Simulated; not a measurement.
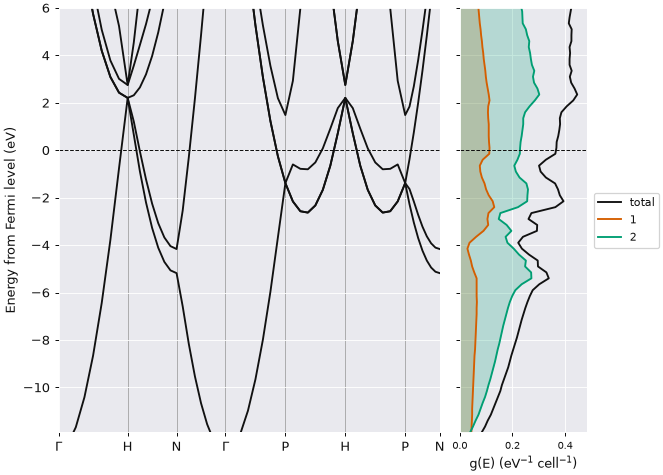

Band structure and density of states. Energies are counted from the Fermi level. The path runs straight from each named point to the next. The partial curves are projected on Löwdin-orthogonalised atomic shells.

The material is Al, space group Im-3m, 1 atom in the cell.

Level of theory: DFT with r2SCAN, PAW plane waves, no spin polarisation, 15×15×15 k mesh, 500 eV cutoff.

Q: The numbered curves are projections. Which is which? The candidates: Al 3p, Al 3s.

A: 1 is Al 3s; 2 is Al 3p.

Q: Does this material conduct, going by its bands?

A: A metal: 3 bands cross the Fermi level along this path.

The structure was built from a prototype or by substitution, so it need not be a known phase. The cell is at 10 GPa in this functional.

The run behind this took 14 s of wall time on one thread (processor not recorded). The program was a development build.
